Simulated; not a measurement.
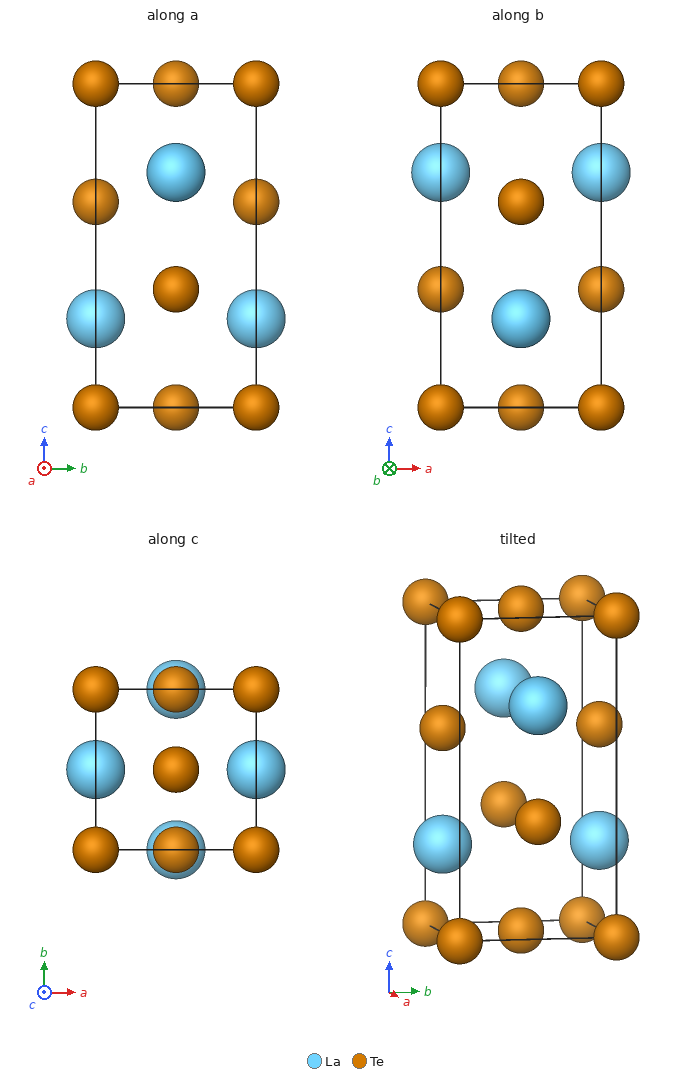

Structure drawing (spheres-only), viewed along the a axis, along the b axis, along the c axis and slightly off an axis. The frame is the conventional unit cell; atoms at its boundary are shown with their periodic copies.

Lattice parameters: a = 4.4938 Å, b = 4.4938 Å, c = 9.0680 Å, α = 90.000°, β = 90.000°, γ = 90.000°.

Record the structure as a CIF in P1 with every atom of the cell, with free fractional coordinates to two decimals.

```cif
data_structure
_symmetry_space_group_name_H-M 'P 1'
_symmetry_Int_Tables_number 1
_cell_length_a 4.4938
_cell_length_b 4.4938
_cell_length_c 9.0680
_cell_angle_alpha 90.000
_cell_angle_beta 90.000
_cell_angle_gamma 90.000
_cell_volume 183.12
loop_
_atom_site_label
_atom_site_type_symbol
_atom_site_fract_x
_atom_site_fract_y
_atom_site_fract_z
_atom_site_occupancy
La1 La 0.50 0.00 0.27 1
La2 La 0.00 0.50 0.73 1
Te1 Te 0.50 0.00 0.64 1
Te2 Te 0.00 0.50 0.36 1
Te3 Te 0.00 0.00 0.00 1
Te4 Te 0.50 0.50 0.00 1
```

The structure was taken from a structure type known for this compound. It was relaxed at fixed volume with DFT PBE, scalar-relativistic, plane waves, PAW.

Cost: the PBE fixed-volume relaxation behind this (6 atoms in its input) needed 7.3 s on 4 threads of Intel Xeon 6975P-C (Granite Rapids), with a peak memory of 0.76 GiB. The command was `dft run input.yaml --threads 4 --pin off --max-ram 8192MiB --backend cpu --events-out ev --progress --plain --runs-dir out`. The host was shared, and the program was a development build.
